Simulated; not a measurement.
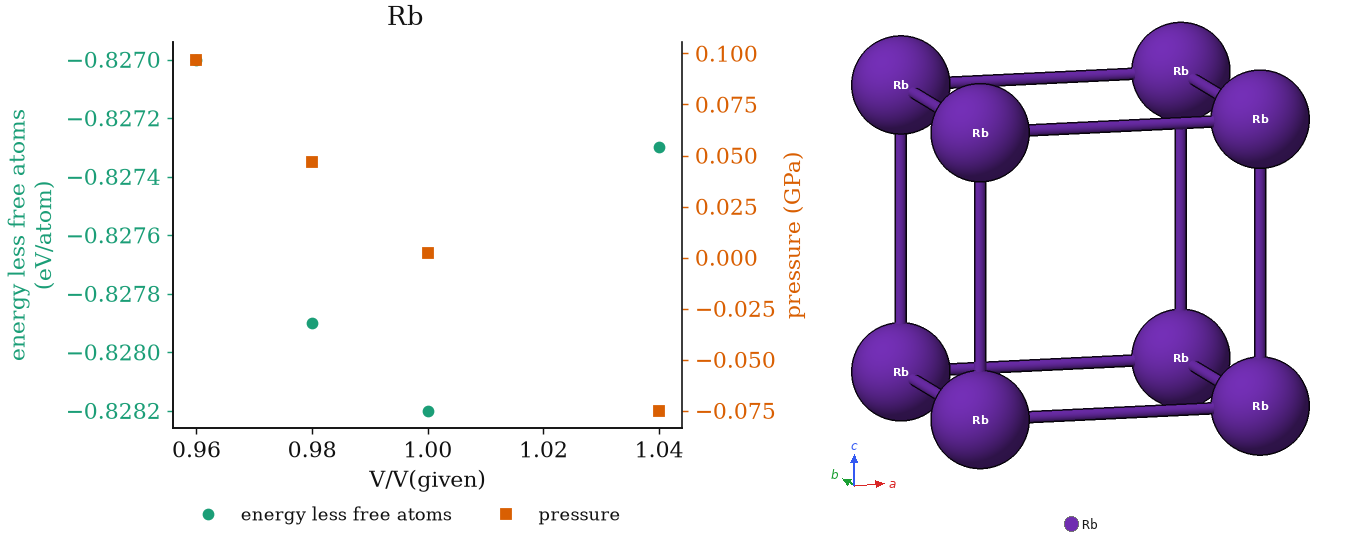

Plotted: energy less free atoms and pressure against V/V(given) for Rb, space group Pm-3m (No. 221). The conventional cell is drawn beside the plot.

Structure:
```xyz
1
Lattice="4.6247 0.0000 0.0000 0.0000 4.6247 0.0000 0.0000 0.0000 4.6247" Properties=species:S:1:pos:R:3 pbc="T T T"
Rb    0.0000    0.0000    0.0000
```

Method: periodic Kohn-Sham DFT of a crystal at fixed atoms, scaled to the stated factor times the given cell; pressure positive in compression, energy less spherical unpolarised free atoms. Level: PBE.

```json
{"setting": "method", "value": "all-electron LAPW"}
{"setting": "relativity", "value": "scalar"}
{"setting": "k mesh", "value": "10×10×10"}
{"setting": "occupations", "value": "Fermi–Dirac"}
{"setting": "smearing width", "value": "0.08 eV"}
{"setting": "basis error target", "value": "0.5 (meV/atom)"}
{"setting": "nucleus", "value": "Gaussian"}
```

V(given) is 98.91 Å³/atom.

The point at V/V(given) 1.02 is left out of the plot. What does the calculation give there?

```json
{"V/V(given)": "1.02", "energy less free atoms (eV/atom)": "-0.8280", "pressure (GPa)": "-0.038"}
```

Run times: 5 timed runs behind this took 4.8 to 10 s of wall time each (median 4.8 s), on one thread of Arm Neoverse N1. Launch command: `dft run input.yaml --threads 1 --pin off --max-ram 2048MiB --backend cpu --events-out ev --progress --plain --runs-dir out`. The hosts were shared, and the program was a development build.
